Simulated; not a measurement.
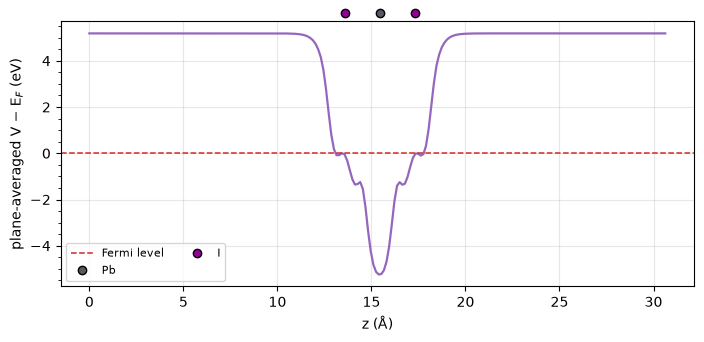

*PbI2 (slab). Plane average of the electrostatic potential (local pseudopotential plus Hartree) felt by an electron across the slab. Circles mark the heights of the atoms.*

Started from the 1T monolayer prototype, which need not be the ambient phase.

Method: DFT, PBE, plane waves, PAW.

Core electrons are frozen (PAW), and the valence fields are smoothed inside the atomic spheres.

```
Pb I
1.0
     4.66356    0.00000    0.00000
    -2.33178    4.03876    0.00000
     0.00000    0.00000   30.76490
Pb I
1 2
Direct
  0.00000 0.00000 0.29254
  0.33333 0.66667 0.35318
  0.66667 0.33333 0.23190
```

### How far above the Fermi level of the calculation is the vacuum level?

5.2 eV. The slab has a gap, so where the Fermi level lies in it, or at its edge, is a convention, and this isn't a work function in the metallic sense.

### What are the slab's thickness and the vacuum gap?

The outermost nuclei are 3.7 Å apart, in 3 atomic planes; the rest of the cell's height, 27.0 Å, is vacuum.

The PBE relaxation behind this (3 atoms in its input) needed 13 s (wall time) on one NVIDIA H100 GPU, with 2 threads of AMD EPYC 7R13 (Zen 3). The host was shared, and the program was a development build.
